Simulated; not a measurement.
# Dielectric response of SrO (001) films, part 2 of 5

Aim: the electronic and static ε of rocksalt SrO (001) from films of several thicknesses in a field.

Plane-wave DFT, PBE, built-in PAW (the session's first sound run).

So far. Step 2 (Relaxation, 6 atoms, units 3): The gap is 2.35 eV, with the valence edge 3.57 eV and the conduction edge 1.22 eV under the upper vacuum level.

### 3. Single point on the relaxed film, 6 atoms, units 3

The film was relaxed beforehand; a single point on the relaxed positions gives its levels and potential.

Input file input.yaml:

```yaml
crystal:
  lattice:
    - [3.64867099, 0.0, 0.0]
    - [0.0, 3.64867099, 0.0]
    - [0.0, 0.0, 23.16]
  atoms:
    - { symbol: Sr, position: [0.5, 0.5, 0.388927912] }
    - { symbol: O, position: [0.0, 0.0, 0.3910049027] }
    - { symbol: Sr, position: [0.0, 0.0, 0.5000000006] }
    - { symbol: O, position: [0.5, 0.5, 0.4999999981] }
    - { symbol: Sr, position: [0.5, 0.5, 0.6110720898] }
    - { symbol: O, position: [0.0, 0.0, 0.6089950968] }
kpoints:
  mp_grid: { grid: [8, 8, 1] }
hamiltonian:
  xc: pbe
scf:
  occupations: { method: fixed }
  convergence: { dr2_threshold: 1.0e-09 }
efield:
  axis: 3
  dipole_correction: true
  ramp_position: 0.97
  ramp_width: 0.06
output:
  eigenvalues: true
  write_potential: true
  write_density: true
  volumetric_format: npy
```

On the command line:

```bash
> dft run input.yaml --threads 8 --pin off --max-ram 12288MiB --backend cpu --events-out ev --progress --plain --runs-dir out
```

Numbers of over 12 decimals in the logs are rounded to 6 here.

The log of the run:

```text
[...]
Crystal: 6 atoms, lattice volume = 308.324 Å³
Basis set: ecut = 420 eV, 6053 PW (Γ)
Bands: 30, of which v1, the nominal top of the filled ones, is band 24 counted from 1 (23 counted from 0)
Symmetry: 8 space group operations
k-points: 15 of 64
[...]
SCF iter   1: F=—  HF=-12343.047024 eV  |F-HF|=—  |Δ(HF+E_count)|=         —  Δρ=9.28e-4  dr2=2.82e-3  ethr=1.77e-3  p=0.000 e·Å  D=2.13e-8 V/Å  ΔV_dip=-0.00 eV  dr2_dipole=1.14e-11  V_vac-E_F(+/−)=3.42/3.42 eV  ⟨swp⟩=6.3  Hψ=2299  notcnv=0  defer=45
[...]
SCF iter   9: F=-12343.047327 eV  HF=-12343.047327 eV  |F-HF|=3.09e-11  |Δ(HF+E_count)|=   2.50e-9  Δρ=5.27e-7  dr2=7.76e-10  ethr=2.08e-12  p=-0.000 e·Å  D=-1.14e-7 V/Å  ΔV_dip=0.00 eV  dr2_dipole=2.83e-13  V_vac-E_F(+/−)=3.57/3.57 eV  ⟨swp⟩=16.9  Hψ=2681  notcnv=0
SCF 1 converged in 9 iterations: F = -12343.047327 eV  dr2 = 7.76e-10
[...]
SCF converged after 9 iterations
Free energy (F): -12343.047327 eV
[...]
Internal energy: -12343.047327 eV  (E = F + TS)
E sigma→0 (E₀):  -12343.047327 eV
Fermi energy:    0.302557 eV
Dipole field:    D = 0.000000 V/Å  (p = 0.000001 e·Å, saw-weighted, corrected)
Work function:   Φ+ = 3.5665 eV   Φ− = 3.5666 eV
[...]
--- Band table (eV; the first three rows and the last of 15) ---
  k-point 0: bands = [... 20 lower, 0.2293, 0.2293, 0.3026, 0.3026, 2.6536, 2.9555, 3.7678, 3.9439, ... 2 higher]
  k-point 1: bands = [... 20 lower, -0.0240, 0.0177, 0.0717, 0.1410, 2.8639, 3.1199, 4.1386, 4.1698, ... 2 higher]
  k-point 2: bands = [... 20 lower, -0.4887, -0.2810, -0.2159, -0.0998, 3.3974, 3.5917, 4.6824, 5.1951, ... 2 higher]
  k-point 14: bands = [... 20 lower, -0.0816, 0.1156, 0.1156, 0.2320, 4.1116, 4.1116, 5.4901, 5.4901, ... 2 higher]
```

Elapsed: 2.1 s, on 8 threads of Arm Neoverse V2, shared host; peak memory 0.72 GiB.

This step gave:

| Quantity | Value |
| --- | --- |
| dipole along the normal | 7.88e-7 e·Å |

Running mean over 2.58 Å of the planar mean; the ramp of the sawtooth is left out. Electron's electrostatic potential energy less the highest filled level against z:

```
z (Å)  electron's electrostatic potential energy less the highest filled level (eV)
    3                                                                          3.57
    4                                                                          3.57
    5                                                                          3.56
    6                                                                          3.51
    7                                                                          2.89
    8                                                                         -3.30
    9                                                                         -5.70
   10                                                                         -5.85
   11                                                                         -5.73
   12                                                                         -5.71
   13                                                                         -5.87
   14                                                                         -5.73
   15                                                                         -4.25
   16                                                                          2.47
   17                                                                          3.48
   18                                                                          3.56
   19                                                                          3.57
   20                                                                          3.57
```

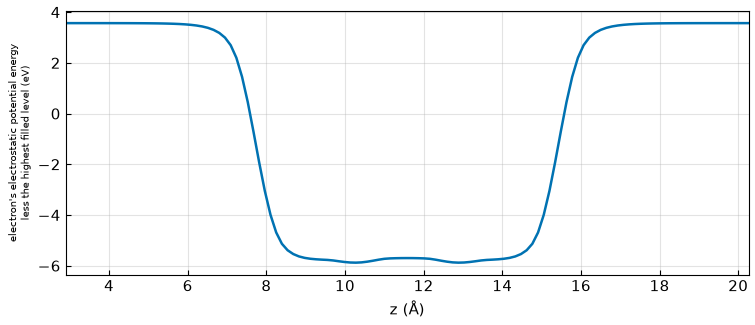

Electron's electrostatic potential energy less the highest filled level against z.

The gap is 2.35 eV, with the valence edge 3.57 eV and the conduction edge 1.22 eV under the upper vacuum level.

### 4. Atoms held, 6 atoms, units 3, field 0.1 V/Å

A sawtooth potential applies the field, turning back in the middle of the vacuum. With the dipole correction the typed value is the field outside the slab. The induced dipole is small, so the SCF threshold is tight.

input.yaml: that of step 3 with these lines changed.

```diff
@@ -18,3 +18,3 @@
   occupations: { method: fixed }
-  convergence: { dr2_threshold: 1.0e-09 }
+  convergence: { dr2_threshold: 1.0e-10 }
 efield:
@@ -24,4 +24,4 @@
   ramp_width: 0.06
+  amplitude: 0.1
 output:
-  eigenvalues: true
   write_potential: true
```

The log of the run:

```text
[...]
Crystal: 6 atoms, lattice volume = 308.324 Å³
Basis set: ecut = 420 eV, 6053 PW (Γ)
Bands: 30, of which v1, the nominal top of the filled ones, is band 24 counted from 1 (23 counted from 0)
Symmetry: 8 space group operations
k-points: 15 of 64
[...]
SCF iter   1: F=—  HF=-12351.926428 eV  |F-HF|=—  |Δ(HF+E_count)|=         —  Δρ=8.42e-2  dr2=3.11e1  ethr=3.10e-3  p=0.065 e·Å  D=3.84e-2 V/Å  ΔV_dip=-0.89 eV  dr2_dipole=1.13e-3  V_vac-E_F(+/−)=13.44/12.21 eV  ⟨swp⟩=7.1  Hψ=2275  notcnv=0  defer=59
[...]
SCF iter  14: F=-12343.049845 eV  HF=-12343.049845 eV  |F-HF|=6.00e-11  |Δ(HF+E_count)|=   1.91e-9  Δρ=1.65e-7  dr2=4.55e-11  ethr=1.00e-12  p=0.050 e·Å  D=2.96e-2 V/Å  ΔV_dip=-0.68 eV  dr2_dipole=1.12e-13  V_vac-E_F(+/−)=4.22/2.79 eV  ⟨swp⟩=15.6  Hψ=2673  notcnv=0
SCF 1 converged in 14 iterations: F = -12343.049845 eV  dr2 = 4.55e-11
[...]
SCF converged after 14 iterations
[...]
Free energy (F): -12343.049845 eV
[...]
Internal energy: -12343.049845 eV  (E = F + TS)
E sigma→0 (E₀):  -12343.049845 eV
Fermi energy:    0.332258 eV
Dipole field:    D = 0.029565 V/Å  (p = 0.050376 e·Å, saw-weighted, corrected)
Work function:   not extracted (applied field tilts the vacuum); planar V_es + V_field profile in the machine report
[...]
--- Band table (eV; the first three rows and the last of 15) ---
  k-point 0: bands = [... 20 lower, 0.1968, 0.1968, 0.3323, 0.3323, 2.5462, 3.0381, 3.7440, 3.7642, ... 2 higher]
  k-point 1: bands = [... 20 lower, -0.0414, 0.0379, 0.0463, 0.1718, 2.7420, 3.2188, 3.9327, 4.1659, ... 2 higher]
  k-point 2: bands = [... 20 lower, -0.4905, -0.3162, -0.1839, -0.0940, 3.2569, 3.7122, 4.4665, 5.1909, ... 2 higher]
  k-point 14: bands = [... 20 lower, -0.0934, 0.1268, 0.1268, 0.2365, 4.1081, 4.1081, 5.4887, 5.4887, ... 2 higher]
```

It took 2.6 s on 8 threads; peak memory 0.7 GiB.

This step gave:

```
gap on the k-mesh       : 2.214 eV
dipole along the normal : 0.05038 e·Å
```

The dipole is 0.0504 e·Å, and the gap on the mesh 2.214 eV.

### 5. Atoms held, 6 atoms, units 3, field -0.1 V/Å

input.yaml: that of step 4 with these lines changed.

```diff
@@ -24,3 +24,3 @@
   ramp_width: 0.06
-  amplitude: 0.1
+  amplitude: -0.1
 output:
```

The log of the run:

```text
[...]
Crystal: 6 atoms, lattice volume = 308.324 Å³
Basis set: ecut = 420 eV, 6053 PW (Γ)
Bands: 30, of which v1, the nominal top of the filled ones, is band 24 counted from 1 (23 counted from 0)
Symmetry: 8 space group operations
k-points: 15 of 64
[...]
k-point 0: bands = [... 20 lower, 0.1968, 0.1968, 0.3323, 0.3323, 2.5462, 3.0381, 3.7440, 3.7642, ... 2 higher]
  k-point 1: bands = [... 20 lower, -0.0414, 0.0379, 0.0463, 0.1718, 2.7420, 3.2188, 3.9327, 4.1659, ... 2 higher]
  k-point 2: bands = [... 20 lower, -0.4905, -0.3162, -0.1839, -0.0940, 3.2569, 3.7122, 4.4665, 5.1909, ... 2 higher]
  k-point 14: bands = [... 20 lower, -0.0934, 0.1268, 0.1268, 0.2365, 4.1081, 4.1081, 5.4887, 5.4887, ... 2 higher]
[key lines of the parts left out:]
SCF converged after 14 iterations
Free energy (F): -12343.049845 eV
Fermi energy:    0.332258 eV
Dipole field:    D = -0.029565 V/Å  (p = -0.050376 e·Å, saw-weighted, corrected)
```

Run time: 2.6 s. Hardware: 8 threads; peak memory 0.69 GiB.

The dipole is -0.0504 e·Å, and the gap on the mesh 2.214 eV.

### 6. Response with the atoms held, 6 atoms, units 3

This step: plane-wave DFT, PBE, built-in PAW; response to a field along the normal, atoms held.

The two fields give this film's response with the atoms held: the electronic part.

Numbers from this step:

```
equivalent conductor thickness p/(ε₀AE) : 6.847 Å
distance between the outer atoms        : 5.145 Å
thickness                               : 7.74 Å
```

Local field over the applied field, running mean. From the potentials at -0.1 and 0.1 V/Å; running mean over 2.58 Å, taken twice. Local field over applied field against z:

```
z (Å)  local field over applied field
    6                           0.877
    8                           0.426
   10                           0.215
   12                           0.224
   14                           0.245
   16                           0.637
   18                           0.959
```

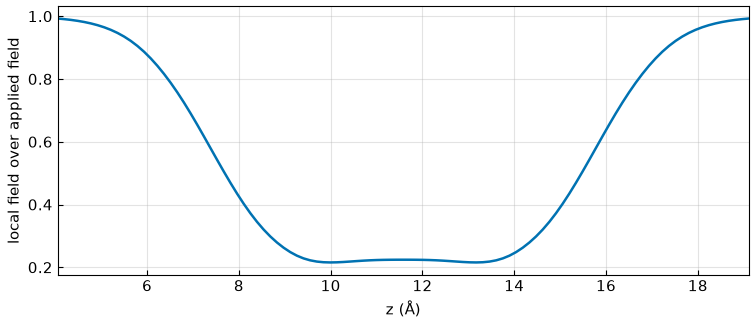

Local field over applied field, plotted against z.

The induced electron density oscillates, so the rows of the table below give means over windows of 1 Å about each position, cut where the curve ends. Its maxima inside the range that stand out by 2 % of the span (Å: e/Å³ per V/Å): 8.0: 0.00325, 9.1: 0.00137, 10.9: 0.00274, 11.7: 3.7e-4, 13.5: 0.00300, 14.3: 5.4e-4. Its minima: 8.8: -5.4e-4, 9.7: -0.00300, 11.4: -3.7e-4, 12.3: -0.00274, 14.0: -0.00137, 15.2: -0.00325.

Electrons, planar mean, per unit field. Induced electron density against z; means over each step:

```
z (Å)  induced electron density (e/Å³ per V/Å)
    5                                   1.0e-4
    6                                   4.5e-4
    7                                  0.00161
    8                                  0.00274
    9                                   1.7e-5
   10                                 -0.00151
   11                                  0.00150
   12                                 -0.00123
   13                                   8.4e-4
   14                                   4.7e-4
   15                                 -0.00238
   16                                 -0.00190
   17                                  -5.7e-4
   18                                  -1.3e-4
   19                                  -3.2e-5
```

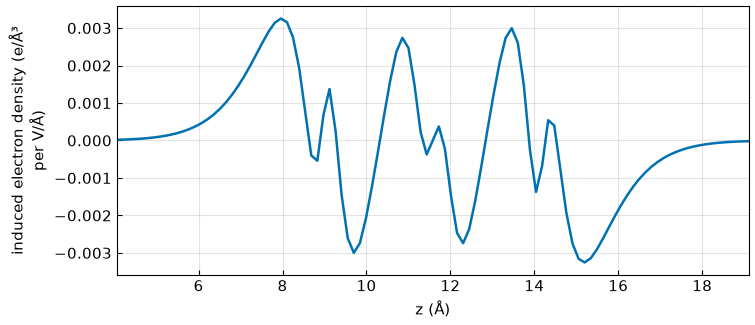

Induced electron density, plotted against z.

By hand: between -0.1 and 0.1 V/Å the dipole changes by 0.1008 e·Å, a slope of 0.5038 e·Å²/V. A perfect conductor of thickness t has p = ε₀AEt, so t = 180.95 × 0.5038 / 13.313 = 6.85 Å (e/ε₀ = 180.95 V·Å, A in Å²).

The induced dipole is that of a conductor 6.85 Å thick.

### 7. Field on, atoms free, 6 atoms, field 0.05 V/Å

This step: plane-wave DFT, PBE, built-in PAW.

Now the atoms may follow the field. A weak field makes forces of meV/Å to tens of meV/Å, so the force tolerance is set well below the usual one.

input.yaml: that of step 5 with these lines changed.

```diff
@@ -24,3 +24,6 @@
   ramp_width: 0.06
-  amplitude: -0.1
+  amplitude: 0.05
+relax:
+  f_tol: 0.0006
+  max_steps: 70
 output:
```

The log of the run:

```text
[...]
Crystal: 6 atoms, lattice volume = 308.324 Å³
Basis set: ecut = 420 eV, 6053 PW (Γ), exchange–correlation on 50×50×320 points (8 copies of the dense FFT grid, shifted against one another)
Bands: 30, of which v1, the nominal top of the filled ones, is band 24 counted from 1 (23 counted from 0)
Symmetry: 8 space group operations
k-points: 15 of 64
[...]
SCF iter   1: F=—  HF=-12351.924064 eV  |F-HF|=—  |Δ(HF+E_count)|=         —  Δρ=8.42e-2  dr2=3.11e1  ethr=3.10e-3  p=0.033 e·Å  D=1.92e-2 V/Å  ΔV_dip=-0.44 eV  dr2_dipole=2.82e-4  V_vac-E_F(+/−)=13.15/12.53 eV  ⟨swp⟩=7.5  Hψ=2323  notcnv=0  defer=57
[...]
SCF iter  14: F=-12343.047758 eV  HF=-12343.047758 eV  |F-HF|=6.37e-11  |Δ(HF+E_count)|=  7.22e-10  Δρ=1.62e-7  dr2=3.96e-11  ethr=1.00e-12  p=0.025 e·Å  D=1.48e-2 V/Å  ΔV_dip=-0.34 eV  dr2_dipole=1.47e-13  V_vac-E_F(+/−)=3.90/3.18 eV  ⟨swp⟩=6.0  Hψ=2949  notcnv=0
SCF 1 converged in 14 iterations: F = -12343.047758 eV  dr2 = 3.96e-11
[...]
relax step   1: F+E_penalty+E_count = -12343.04775824 eV  Δ(F+E_penalty+E_count) = +0.000e0 eV  max|allowed force component| = 2.912e-2 eV/Å  Δτ_max = 0.0000 Å  (14 SCF iters, accepted)
[...]
SCF iter   9: F=-12343.046460 eV  HF=-12343.046460 eV  |F-HF|=1.64e-11  |Δ(HF+E_count)|=  4.93e-10  Δρ=2.03e-7  dr2=9.07e-11  ethr=1.00e-12  p=0.046 e·Å  D=2.73e-2 V/Å  ΔV_dip=-0.63 eV  dr2_dipole=1.43e-12  V_vac-E_F(+/−)=3.75/3.32 eV  ⟨swp⟩=6.1  Hψ=2903  notcnv=0
SCF 2 converged in 9 iterations: F = -12343.046460 eV  dr2 = 9.07e-11
relax step   2: F+E_penalty+E_count = -12343.04645999 eV  Δ(F+E_penalty+E_count) = +1.298e-3 eV  max|allowed force component| = 1.015e-1 eV/Å  Δτ_max = 0.0114 Å  (9 SCF iters, rejected (line search))
SCF iter   1: F=—  HF=-12343.048684 eV  |F-HF|=—  |Δ(HF+E_count)|=         —  Δρ=3.21e-4  dr2=1.36e-3  ethr=4.00e-5  p=0.046 e·Å  D=2.73e-2 V/Å  ΔV_dip=-0.63 eV  dr2_dipole=7.03e-4  V_vac-E_F(+/−)=3.75/3.32 eV  ⟨swp⟩=5.0  Hψ=967  notcnv=0  defer=60
[...]
SCF iter   9: F=-12343.047907 eV  HF=-12343.047907 eV  |F-HF|=2.00e-11  |Δ(HF+E_count)|=  1.69e-10  Δρ=1.39e-7  dr2=4.11e-11  ethr=1.00e-12  p=0.031 e·Å  D=1.84e-2 V/Å  ΔV_dip=-0.43 eV  dr2_dipole=6.60e-13  V_vac-E_F(+/−)=3.87/3.24 eV  ⟨swp⟩=7.9  Hψ=2623  notcnv=0
SCF 3 converged in 9 iterations: F = -12343.047907 eV  dr2 = 4.11e-11
relax step   3: F+E_penalty+E_count = -12343.04790727 eV  Δ(F+E_penalty+E_count) = -1.490e-4 eV  max|allowed force component| = 4.079e-3 eV/Å  Δτ_max = 0.0024 Å  (9 SCF iters, accepted)
[...]
relax step   4: F+E_penalty+E_count = -12343.04790801 eV  Δ(F+E_penalty+E_count) = -7.459e-7 eV  max|allowed force component| = 7.625e-4 eV/Å  Δτ_max = 0.0003 Å  (6 SCF iters, accepted)
SCF iter   1: F=—  HF=-12343.047908 eV  |F-HF|=—  |Δ(HF+E_count)|=         —  Δρ=3.17e-6  dr2=9.40e-8  ethr=1.00e-9  p=0.031 e·Å  D=1.83e-2 V/Å  ΔV_dip=-0.42 eV  dr2_dipole=1.10e-14  V_vac-E_F(+/−)=3.87/3.23 eV  ⟨swp⟩=3.4  Hψ=1165  notcnv=0  defer=33
[...]
SCF iter   5: F=-12343.047908 eV  HF=-12343.047908 eV  |F-HF|=3.46e-11  |Δ(HF+E_count)|=  3.64e-11  Δρ=7.58e-8  dr2=8.84e-12  ethr=1.00e-12  p=0.031 e·Å  D=1.83e-2 V/Å  ΔV_dip=-0.42 eV  dr2_dipole=6.00e-16  V_vac-E_F(+/−)=3.87/3.23 eV  ⟨swp⟩=7.1  Hψ=2480  notcnv=0
SCF 5 converged in 5 iterations: F = -12343.047908 eV  dr2 = 8.84e-12
relax step   5: F+E_penalty+E_count = -12343.04790807 eV  Δ(F+E_penalty+E_count) = -5.459e-8 eV  max|allowed force component| = 3.404e-4 eV/Å  Δτ_max = 0.0001 Å  (5 SCF iters, accepted)
NSCF: frozen V_eff on 15 k-points
[...]
SCF converged after 5 iterations
[...]
Free energy (F): -12343.047908 eV
[...]
Internal energy: -12343.047908 eV  (E = F + TS)
E sigma→0 (E₀):  -12343.047908 eV
Fermi energy:    0.301952 eV
Dipole field:    D = 0.018274 V/Å  (p = 0.031138 e·Å, saw-weighted, corrected)
Work function:   not extracted (applied field tilts the vacuum); planar V_es + V_field profile in the machine report
[...]
--- Forces (eV/Å), atoms counted from 1 ---
  atom   1  Sr    -0.00000000     0.00000000     0.00007029
  atom   2  O     -0.00000000     0.00000000     0.00006885
  atom   3  Sr     0.00000000     0.00000000     0.00006924
  atom   4  O      0.00000000     0.00000000    -0.00034027
  atom   5  Sr     0.00000000     0.00000000     0.00005694
  atom   6  O      0.00000000     0.00000000     0.00007578
  max |Σ_I F_I| component: 8.23e-7 eV/Å
--- Band table (eV; the first three rows and the last of 15) ---
  k-point 0: bands = [... 20 lower, 0.2286, 0.2286, 0.3020, 0.3020, 2.6412, 2.9640, 3.7667, 3.9116, ... 2 higher]
  k-point 1: bands = [... 20 lower, -0.0248, 0.0172, 0.0709, 0.1405, 2.8489, 3.1313, 4.1053, 4.1687, ... 2 higher]
  k-point 2: bands = [... 20 lower, -0.4900, -0.2817, -0.2165, -0.1001, 3.3782, 3.6078, 4.6468, 5.1941, ... 2 higher]
  k-point 14: bands = [... 20 lower, -0.0823, 0.1148, 0.1148, 0.2317, 4.1110, 4.1110, 5.4902, 5.4902, ... 2 higher]
--- Relaxed structure (5 steps of the walk, 4 accepted, 0 SCFs on fresh bases) ---
  F+E_penalty+E_count = -12343.04790807 eV   max|allowed force component| = 3.404e-4 eV/Å
  atoms:
    - { symbol: Sr, position: [0.5, 0.5, 0.389035] }
    - { symbol: O, position: [0, 0.0, 0.390921] }
    - { symbol: Sr, position: [0, 0.0, 0.500045] }
    - { symbol: O, position: [0.5, 0.5, 0.499953] }
    - { symbol: Sr, position: [0.5, 0.5, 0.611152] }
    - { symbol: O, position: [0, 0.0, 0.608895] }
```

Wall time 6.7 s (8 threads); peak memory 0.7 GiB; 49 s of CPU time.

Hardly anything moved in the relaxation; the energy changed by under 0.2 meV an atom.

This step gave:

```
gap on the k-mesh       : 2.339 eV
dipole along the normal : 0.03114 e·Å
```

The relaxation took 5 steps and lowered the energy by 1.5e-4 eV; the largest force on the free atoms ends at 3.4e-4 eV/Å.

The dipole is 0.0311 e·Å, and the gap on the mesh 2.339 eV.

### 8. Field on, atoms free, 6 atoms, field -0.05 V/Å

The opposite sign, again from the field-free geometry; the difference of the two cancels what relaxes without a field.

input.yaml: that of step 7 with these lines changed.

```diff
@@ -24,3 +24,3 @@
   ramp_width: 0.06
-  amplitude: 0.05
+  amplitude: -0.05
 relax:
```

The log of the run:

```text
[...]
Crystal: 6 atoms, lattice volume = 308.324 Å³
Basis set: ecut = 420 eV, 6053 PW (Γ), exchange–correlation on 50×50×320 points (8 copies of the dense FFT grid, shifted against one another)
Bands: 30, of which v1, the nominal top of the filled ones, is band 24 counted from 1 (23 counted from 0)
Symmetry: 8 space group operations
k-points: 15 of 64
[...]
--- Relaxed structure (5 steps of the walk, 4 accepted, 0 SCFs on fresh bases) ---
  F+E_penalty+E_count = -12343.04790807 eV   max|allowed force component| = 3.404e-4 eV/Å
  atoms:
    - { symbol: Sr, position: [0.5, 0.5, 0.388848] }
    - { symbol: O, position: [0, 0.0, 0.391105] }
    - { symbol: Sr, position: [0, 0.0, 0.499955] }
    - { symbol: O, position: [0.5, 0.5, 0.500047] }
    - { symbol: Sr, position: [0.5, 0.5, 0.610965] }
    - { symbol: O, position: [0, 0.0, 0.609079] }
[key lines of the parts left out:]
SCF converged after 5 iterations
Free energy (F): -12343.047908 eV
Fermi energy:    0.301952 eV
Dipole field:    D = -0.018275 V/Å  (p = -0.031138 e·Å, saw-weighted, corrected)
```

Wall time 6.9 s (8 threads); peak memory 0.71 GiB.

No atom moved by 0.005 Å in the relaxation.

The relaxation took 5 steps and lowered the energy by 1.5e-4 eV; the largest force on the free atoms ends at 3.4e-4 eV/Å.

The dipole is -0.0311 e·Å, and the gap on the mesh 2.339 eV.

### 9. Response with the atoms relaxed, 6 atoms, units 3

This step: plane-wave DFT, PBE, built-in PAW; response to a field along the normal, atoms relaxed.

The two relaxed runs give the static response.

Numbers from this step:

| Item | Value |
| --- | --- |
| equivalent conductor thickness p/(ε₀AE) | 8.465 Å |
| distance between the outer atoms | 5.144 Å |

Local field over the applied field, running mean. From the potentials at -0.05 and 0.05 V/Å; running mean over 2.58 Å, taken twice. The local field over applied field by z:

```
z (Å)  local field over applied field
    5                           0.975
    6                           0.924
    7                           0.659
    8                           0.268
    9                         -0.0662
   10                         -0.0146
   11                          0.0844
   12                           0.104
   13                         -3.2e-4
   14                         -0.0780
   15                           0.208
   16                           0.595
   17                           0.909
   18                           0.969
   19                           0.993
```

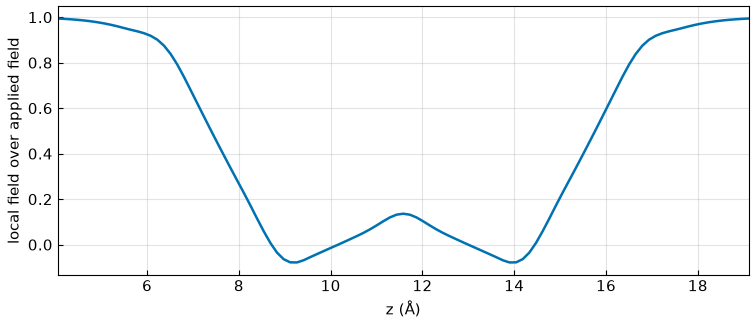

Local field over applied field, plotted against z.

The induced dipole is that of a conductor 8.46 Å thick.

(Continued in part 3 of 5.)

[Logs are printed without paths, hosts, clocks, repeated set-up lines and the standing remarks that a program may print on its own settings, such as how far it seeks lower states.]

[Hosts, paths, dates, database ids (printed as entryN), source tags and the programs' standing remarks are cut or masked in the printed files.]

[Maps of the electrostatic potential energy from the program leave out the sawtooth potential of an applied field or a dipole correction, so their vacuum need not be flat; planar profiles and work functions include it.]
